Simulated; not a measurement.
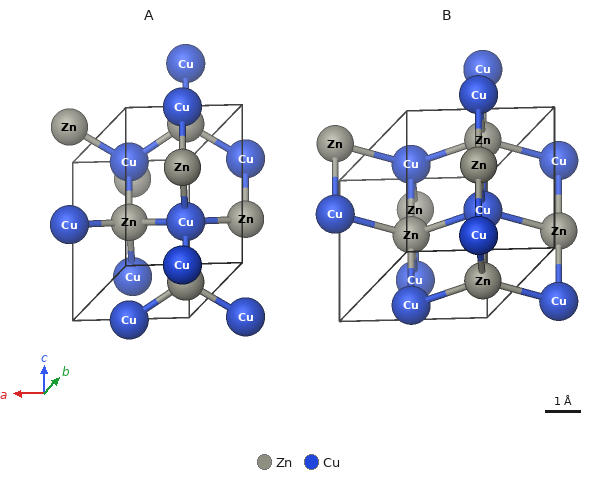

Two geometries of crystalline ZnCu (built on the wurtzite_186 type) (coarse preliminary run), drawn at one scale. One is the start of a relaxation, the other its converged end. The picture is a ball-and-stick view of the cell of the calculation, seen from a free direction.

Method: DFT PBE, scalar-relativistic, plane waves, PAW. Set-up: plane-wave cutoff 420 eV; k-point mesh 6 × 6 × 4; occupations gaussian; smearing width 0.1 eV; no spin polarisation; cell and atoms relaxed; force threshold 0.04 eV/Å; at most 70 steps.

> Which geometry has the lower energy?

Structure B is the relaxed one. Case: wurtzite type (P6_3mc, No. 186). The largest moves relative to the cell, 0.28 Å, are those of Zn and Cu atoms. Largest moves by element: Cu 0.28 Å, Zn 0.28 Å. The drawn cell changes as follows: a = b 3.353 → 4.257 Å (+26.9 %), c 5.370 → 4.786 Å (−10.9 %); the volume changes by +43.6 %. Near-neighbour distances that change, for instance: Cu–Zn 3.318 → 2.393 Å, Cu–Zn 2.037 → 2.458 Å, Cu–Zn 2.052 → 2.392 Å. New near contacts form: Cu–Zn (3.32 → 2.39 Å). Bond angles that change, for instance: Zn–Cu–Zn 108.1° → 90.0°, Cu–Zn–Cu 108.1° → 90.0°, Zn–Cu–Zn 110.8° → 120.0°. The space group (tolerance 0.01 Å) goes from P6_3mc (No. 186) to P6_3/mmc (No. 194). Over 13 accepted moves (16 points after the start) the energy falls by 1315 meV per atom. Largest force component: 0.095 eV/Å at the start, 0.0037 eV/Å at the end. The pressure goes from 67.87 to 0.05 GPa. The line search rejected the trial step at point 9 of the run, counted from 0. The SCF was repeated twice at an unchanged geometry on a basis and grid sized afresh for the cell, which shifted the energy by 88.0 meV per atom at most. The run took of the order of 2.8 core-minutes on a shared host.
